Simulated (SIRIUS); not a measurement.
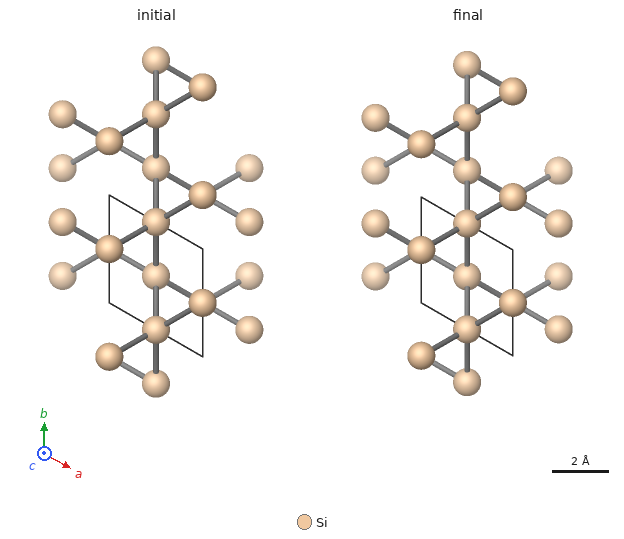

The structure of crystalline Si (a generated structure, set up in P6_422) before (left) and after (right) a relaxation, at one scale.

The picture is a ball-and-stick view of the cell of the calculation, repeated 1 × 2 × 1 with one cell outlined, seen along the c axis.

The run lets cell and atoms move.

Level of theory: Kohn-Sham DFT of a periodic cell, revPBE with D4, dojo-sr-PBE-0.4.1-standard in SIRIUS 7.10.0. (plane-wave cutoff 489.8 eV; k-point mesh 6 × 6 × 5; occupations fermi-dirac; smearing width 0.05 eV; target pressure 0 GPa; optimiser BFGS; no spin polarisation)

> Describe what moved and what it gained.

The energy falls by 50.4 meV per cell of the calculation in 4 geometry steps. The largest force component goes from 0.0002 to 0.00011 eV/Å. The pressure goes from −5.17 to −0.01 GPa. No atom moves by more than 0.005 Å relative to the cell. Cell: a = b 3.906 → 3.833 Å (−1.9 %), c 4.117 → 4.042 Å (−1.8 %). Volume −5.5 %. Among the contacts that change: Si–Si 2.387 → 2.343 Å. The space group stays P6_422 (No. 181). The run took 91 s on 1 thread of Arm Neoverse V2, on a shared host, peak memory 0.27 GiB.
